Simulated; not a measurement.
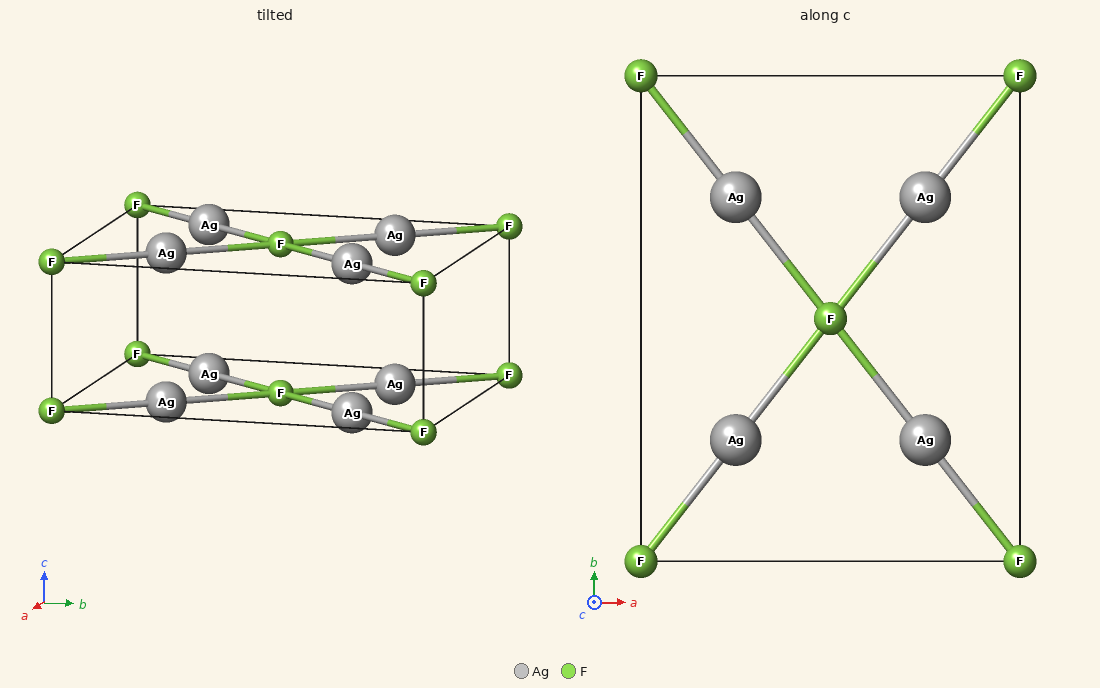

A ball-and-stick rendering, viewed slightly off an axis and along the c axis. Atoms at the boundary of the conventional unit cell (the box) are drawn once for each face, edge or corner they touch. Cell: a = 5.74 Å, b = 7.36 Å, c = 2.88 Å, α = 90.00°, β = 90.00°, γ = 90.00°.

Provenance: a random cell made by a generator, so it need not be a real form of the compound. Earlier steps of the study may have refined or changed the cell and positions. It went into a calculation with the program.

In words:

The stoichiometry is Ag2F. Space group Cmmm (No. 65), lattice base-centred orthorhombic. It has 6 atoms to the cell (4 Ag, 2 F). Ag is coordinated by two F in a linear arrangement at about 2.3 Å. F is linked to four Ag in a distorted square planar arrangement at about 2.3 Å. Not all metal-metal contacts are counted. The bonds build Ag2F layers parallel to (001).

Theory: DFT PBE, scalar-relativistic, plane waves, PAW. Numerical settings: a cutoff energy of 420 eV, k-points about 0.14 Å⁻¹ apart, Gaussian smearing of 0.1 eV, no spin polarisation.

Predict the gap.

A metal: bands cross the Fermi level.

What are the atomic charges by Bader's partition?

Ag +0.33 e; F -0.66 e.

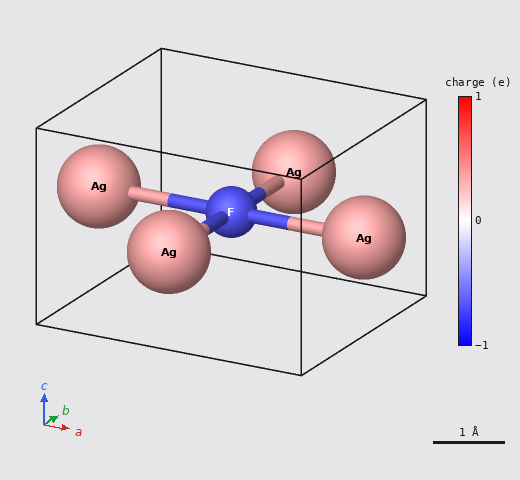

The atoms coloured by those charges. The run's cell of 3 atoms is drawn, so axes and origin can differ from the first picture.

Is the structure in equilibrium?

Yes. All forces vanish to within 0.01 eV/Å. The pressure is 0.0 GPa, close to zero.

Time and hardware: the PBE single point behind this (3 atoms in its input) took 55 s of wall time on one thread of Arm Neoverse V2, with a peak memory of 0.75 GiB. Command: `dft run input.yaml --threads 1 --pin off --max-ram 2048MiB --backend cpu --events-out ev --progress --plain --runs-dir out`. The host was shared with other jobs. The program was a development build.
